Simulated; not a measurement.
A series of calculations on Zr$_{12}$H

**1. Relaxation**

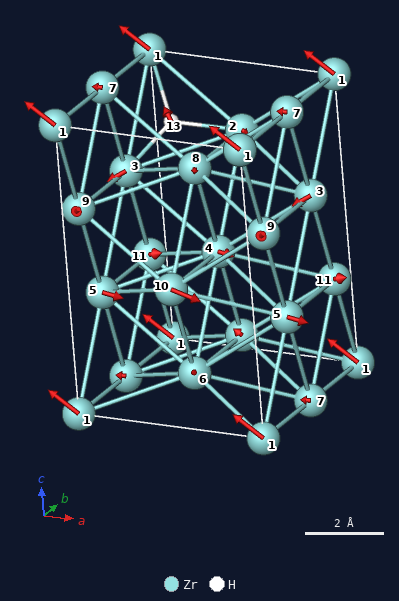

This is a relaxation of a defect cell of composition Zr12H. The starting structure is drawn; red arrows show the displacements, 10 times their true length.

A ball-and-stick model of the cell of the calculation, reduced to other axes, seen slightly off an axis. Lengths and directions refer to the drawn axes.

It is an interstitial H in hcp Zr. The run was meant to prepare an end point of a later path (interstitial hop) calculation, from a guessed geometry; whether the relaxed structure still is that end point isn't judged here.

The calculation used an electronic-structure code, DFT PBE, scalar-relativistic, plane waves, PAW. Settings: plane-wave cutoff 420 eV; k-point mesh 3 × 2 × 3; occupations fermi dirac; smearing width 0.05 eV; no spin polarisation; atoms relaxed in a fixed cell; force threshold 0.03 eV/Å; at most 60 steps.

What did the optimiser do to the structure, and how much energy did it gain?

Over 3 accepted moves (5 points after the start) the energy falls by 79.9 meV per cell of the calculation. The largest force component goes from 0.78 to 0.019 eV/Å. The line search rejected the trial steps at points 1, 4 of the run, counted from 0. The largest move is that of a Zr atom, 0.10 Å along [−2 0 1]. By element the largest moves are Zr 0.10 Å, H 0.05 Å. The lattice vectors keep their values. Near-neighbour distances that change, for instance: Zr–Zr 3.177 → 3.298 Å, Zr–Zr 3.230 → 3.321 Å, Zr–Zr 3.177 → 3.264 Å, Zr–Zr 3.177 → 3.094 Å. Bond angles that change, for instance: Zr–H–Zr 107.6° → 110.0°.

Limits of the set-up: the k-point mesh may be coarse for a cell with partly filled bands; the periodic images lie only 5.1 Å apart, so the values are limited by the cell's size.

**2. Relaxation**

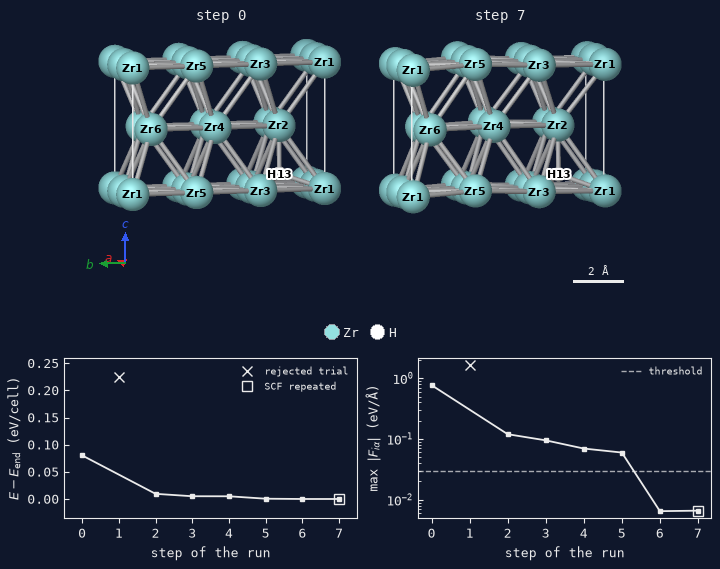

First and last geometry of a relaxation of a defect cell of composition Zr12H, with the history of the run. A ball-and-stick model of the cell of the calculation, seen from a free direction.

It is an interstitial H in hcp Zr. The run was meant to prepare an end point of a later path (interstitial hop) calculation, from a guessed geometry; whether the relaxed structure still is that end point isn't judged here.

Theory: DFT PBE, scalar-relativistic, plane waves, PAW.

The input:
```yaml
crystal:
  lattice:
    - [6.46, 0.0, 0.0]
    - [-4.845, 8.391786, 0.0]
    - [0.0, 0.0, 5.14539]
  atoms:
    - { symbol: Zr, position: [0.0, 0.0, 0.0] }
    - { symbol: Zr, position: [0.16666667, 0.22222223, 0.5] }
    - { symbol: Zr, position: [0.0, 0.33333334, 0.0] }
    - { symbol: Zr, position: [0.16666667, 0.55555557, 0.5] }
    - { symbol: Zr, position: [1.0e-08, 0.66666668, 0.0] }
    - { symbol: Zr, position: [0.16666668, 0.88888891, 0.5] }
    - { symbol: Zr, position: [0.5, 0.0, 0.0] }
    - { symbol: Zr, position: [0.66666667, 0.22222223, 0.5] }
    - { symbol: Zr, position: [0.5, 0.33333334, 0.0] }
    - { symbol: Zr, position: [0.66666667, 0.55555557, 0.5] }
    - { symbol: Zr, position: [0.50000001, 0.66666668, 0.0] }
    - { symbol: Zr, position: [0.66666668, 0.88888891, 0.5] }
    - { symbol: H, position: [0.16922652, 0.22021181, 1.11871801] }
basis:
  ecutwfc: 420.0
kpoints:
  mp_grid: { grid: [3, 2, 3] }
hamiltonian:
  xc: pbe
scf:
  occupations: { method: fermi_dirac, width: 0.05 }
  lower_state_search: "off"
relax:
  f_tol: 0.03
  max_steps: 60
  adjacent_minimum: "off"
```

Command:
```bash
dft run input.yaml --threads 4 --pin off --max-ram 10240MiB --backend cpu --events-out ev --progress --plain --runs-dir out
```

> Did the run converge, and what did it change?

It converged. The energy falls by 80.2 meV per cell of the calculation in 5 accepted moves (7 points after the start). Largest force component: 0.77 eV/Å at the start, 0.0066 eV/Å at the end. The line search rejected the trial step at point 1 of the run, counted from 0. 1 step only repeated the SCF at the same geometry. The atom that moves furthest is Zr1 (0.11 Å along [−1 −1 −3]). Largest moves by element: Zr 0.11 Å, H 0.04 Å. The cell doesn't change. Among the contacts that change: Zr1–Zr2 3.177 → 3.305 Å, Zr1–Zr9 3.230 → 3.324 Å, Zr9–Zr10 3.177 → 3.270 Å, Zr3–Zr4 3.177 → 3.089 Å.

Limits of the set-up: the k-point mesh may be coarse for a cell with partly filled bands; the periodic images lie only 5.1 Å apart, so the values are limited by the cell's size.

**3. Path**

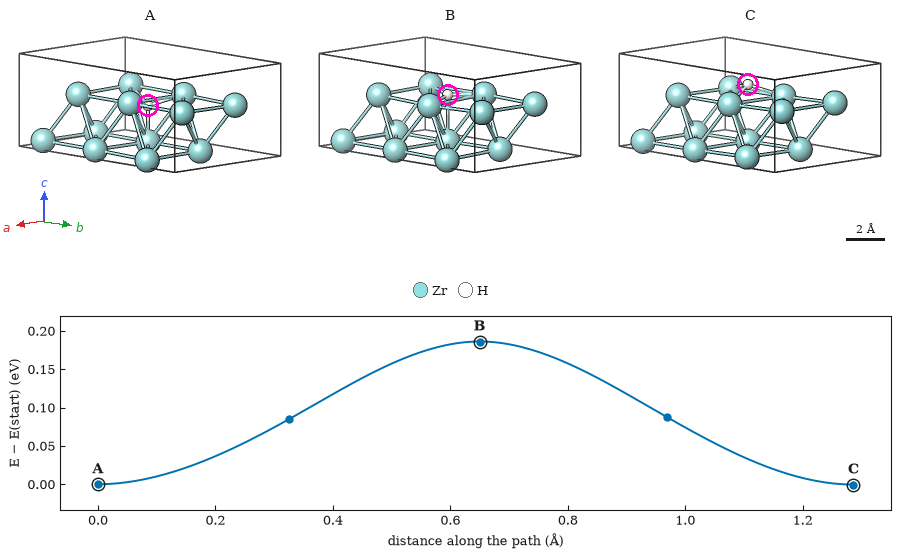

NEB run on Zr with an interstitial H (13 atoms in the cell). Images are numbered from 0 (start) to 4 (end). Frames A to C are images 0, 2, 4. A ball-and-stick model of the simulation cell (origin moved), seen from a free direction. The moving atom is ringed, with any periodic copies. Bonds to atoms that aren't drawn are left out.

All numbers below come from DFT PBE, scalar-relativistic, plane waves, PAW. Set-up: plane-wave cutoff 420 eV; k-point mesh 3 × 2 × 3; Fermi-Dirac smearing 0.05 eV; 3 movable images; climbing image; force threshold 0.03 eV/Å; iteration limit 80; optimiser FIRE; starting path by straight interpolation.

Question: What happens along the path, and what is the barrier?

Answer: The H atom travels furthest, 1.17 Å from end to end, along +c, on a straight line. At the highest image its nearest neighbour (Zr) is 1.95 Å away, against 2.01 Å at the start, and the surrounding atoms stand up to 0.11 Å off the mean of their end positions. The barrier is about 0.186 eV in both directions, with image 2 at the top; the ends have nearly the same energy. The band converged in 40 iterations. The climbing image converged on the top of the path. A check of its curvatures didn't confirm a first-order saddle.

Limits of the set-up: the k-point mesh may be coarse for a cell with partly filled bands; the periodic images lie only 5.1 Å apart, so the values are limited by the cell's size.

Cost: 17 min on 4 threads of AMD EPYC 7B13 (Zen 3), on a shared host, peak memory 1.6 GiB.
